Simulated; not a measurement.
Pd

Input file:

```
crystal:
  lattice:
    - [4.9308530048, 0.0, 0.0]
    - [0.0, 4.9308530048, 0.0]
    - [0.0, 0.0, 4.9308530048]
  atoms:
    - { symbol: Pd, position: [1.0, 0.0, 0.0] }
    - { symbol: Pd, position: [0.5, 0.5, 0.5] }
    - { symbol: Pd, position: [0.25, 1.0, 0.5] }
    - { symbol: Pd, position: [0.75, 1.0, 0.5] }
    - { symbol: Pd, position: [0.5, 0.25, 1.0] }
    - { symbol: Pd, position: [0.5, 0.75, 1.0] }
    - { symbol: Pd, position: [0.0, 0.5, 0.25] }
    - { symbol: Pd, position: [0.0, 0.5, 0.75] }
hamiltonian:
  xc: pbesol
  pseudopotentials:
    kind: paw
    paw:
      Pd: "pseudopotentials/Pd.paw"
basis:
  ecutwfc: 420
  fft_grid_basis: typed
kpoints:
  mp_grid: { grid: [7, 7, 7], shift: [0, 0, 0] }
magnetization:
  spin_polarized: false
scf:
  occupations: { method: fermi_dirac, width: 0.1 }
output:
  write_density: true
  write_potential: true
  elf: true
  volumetric_format: npy
```

Launched as:

```sh
dft run input.yaml --threads 4 --pin off --max-ram 8192MiB --backend cpu --events-out ev --progress --plain --runs-dir out
```

Below, planes, directions and counts refer to the conventional cell (a = 4.93 Å, b = 4.93 Å, c = 4.93 Å, α = 90.00°, β = 90.00°, γ = 90.00°).

Space group Pm-3n; set up as Pd, A15; a generated structure, not necessarily the stable one.

Computed with an electronic-structure code, DFT, PBEsol, plane waves (420 eV) with PAW, scalar-relativistic.

**Predict the valence pseudo-density and electron localisation function between the atoms.**

Pd–Pd (2.47 Å): ρ at the midpoint is about 0.51 e/Å³; the ELF is about 0.20 at the midpoint; no localised pair shows between them.
Pd–Pd (2.76 Å): ρ at the midpoint is about 0.3 e/Å³; the ELF is about 0.20 at the midpoint: no shared electron pair shows on this line.

**Metal or insulator at this level of theory?**

It has no gap at the Fermi level in this calculation.

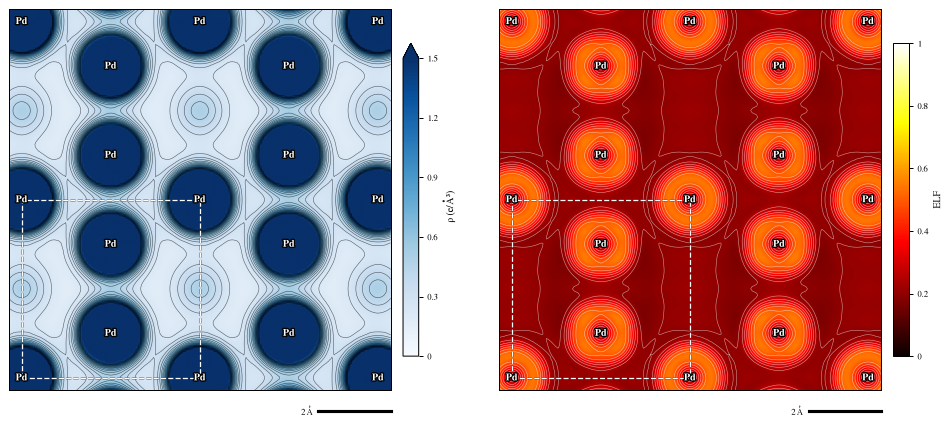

Computed valence pseudo-density and electron localisation function on the (100) plane of the conventional cell, in this order. 

The density is the valence pseudo-density of a PAW calculation; it isn't the true density close to the nuclei.

The run behind this (8 atoms in its input) took 3.6 s of wall time on 4 threads of Arm Neoverse V1, with a peak memory of 0.55 GiB. The host was shared, and the program was a development build.
